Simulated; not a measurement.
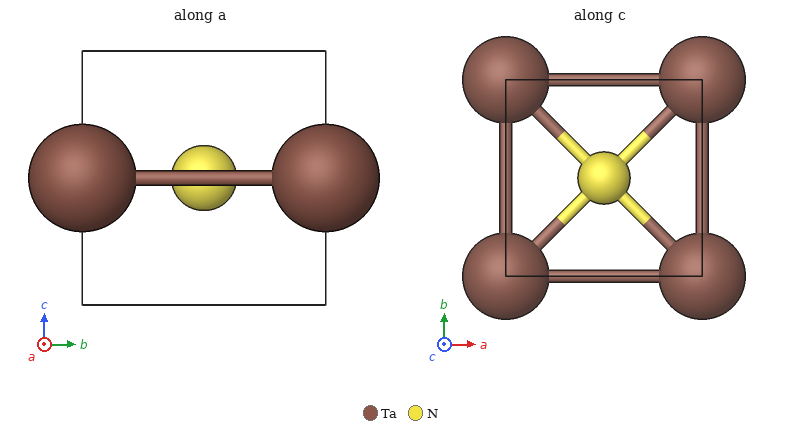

Drawn in the ball-and-stick manner and seen along the a axis and along the c axis. One simulation cell is outlined, and atoms on its boundary appear in each equivalent place.

Input for the calculation:
```yaml
crystal:
  lattice:
    - [2.9624363924, 0.0, 0.0]
    - [0.0, 2.9624363924, 0.0]
    - [0.0, 0.0, 3.091867224]
  atoms:
    - { symbol: Ta, position: [0.0, 0.0, 0.5] }
    - { symbol: "N", position: [0.5, 0.5, 0.5] }
basis:
  ecutwfc: 420
kpoints:
  mp_grid: { grid: [18, 18, 18] }
  band_path:
    path:
      - [[0.0, 0.0, 0.0], [0.0, 0.5, 0.0], [0.5, 0.5, 0.0], [0.0, 0.0, 0.0], [0.0, 0.0, 0.5], [0.0, 0.5, 0.5], [0.5, 0.5, 0.5], [0.0, 0.0, 0.5]]
      - [[0.0, 0.5, 0.0], [0.0, 0.5, 0.5]]
      - [[0.5, 0.5, 0.0], [0.5, 0.5, 0.5]]
    npoints: 14
hamiltonian:
  xc: pbe
scf:
  occupations: { method: gaussian, width: 0.1 }
  n_extra_bands: 6
output:
  forces: true
  stress: true
  eigenvalues: true
  populations: true
  dos: { projected: true, de: 0.02, nscf_kmesh: { grid: [22, 22, 22] } }
  bader: true
  write_density: true
  write_potential: true
  elf: true
  volumetric_format: npy
```
Run as:
```sh
dft run input.yaml --threads 1 --pin off --max-ram 2560MiB --backend cpu --events-out ev --progress --plain --runs-dir out
```

Method used: DFT PBE, scalar-relativistic, plane waves, PAW. It ran with plane waves to 420 eV, k-point mesh 18×18×18, Gaussian smearing of 0.1 eV, no spin polarisation.

### Does it come out as a metal, or with a gap?

No gap: in this calculation bands cross the Fermi level.

### Which way would the volume go on relaxing?

The computed pressure is 0.0 GPa, close to zero.

The initial geometry was a random cell made by a generator, so it need not be a real form of the compound. Earlier steps of the study, as a rule a relaxation of our own, may have changed the cell and positions, so they can lie some per cent off the listed ones. It was the input of a calculation with the program.

Timing: a run of the PBE single point behind this (2 atoms in its input) took 49 s of wall time on one thread of Arm Neoverse V1, with a peak memory of 0.5 GiB. The host was shared, so the time is rough. The program was a development build.
